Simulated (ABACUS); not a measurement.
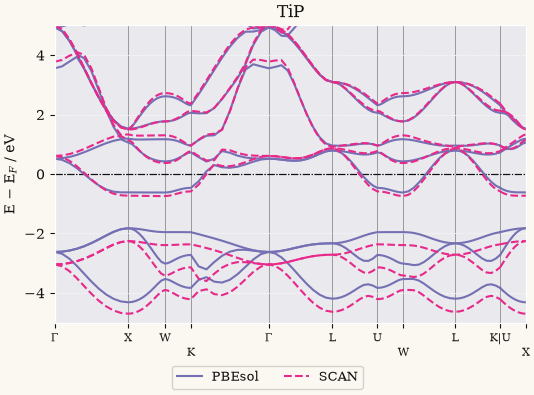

Band structures of zincblende TiP, space group F-43m (No. 216), 2 atoms in the primitive cell (cubic a = 5.551 Å), by two methods on the same cell. Each is counted from its own Fermi level.

What changes from one method to the other?

Answer. Both give a metal. Levels within 1 eV of the Fermi level in either run differ by 0.07 eV on average and by 0.13 eV at most (between Γ and X). Filled levels 1 to 5 eV under it lie 0.41 eV deeper on average in SCAN than in PBEsol.

Settings. PBEsol: SG15 ONCV 1.2 PBE, no spin polarisation, no spin-orbit coupling, 1143 eV cutoff, Fermi-Dirac smearing of 0.05 eV (ABACUS). SCAN: SG15 ONCV 1.2 PBE, no spin polarisation, no spin-orbit coupling, 1143 eV cutoff, Fermi-Dirac smearing of 0.05 eV (ABACUS).

The density is read from an earlier self-consistent run, whose mesh may be coarse. The potentials were made for another functional. The cell was built by a generator and needn't be a form met in nature.

Of two timed runs behind this (inputs of 2 atoms), the shorter took 30 s of wall time and the longer 92 s, on 4 MPI ranks of AMD EPYC 7571. Launch command: `OMP_NUM_THREADS=1 mpirun -np 4 abacus > log`. The hosts were shared, so the times are rough.
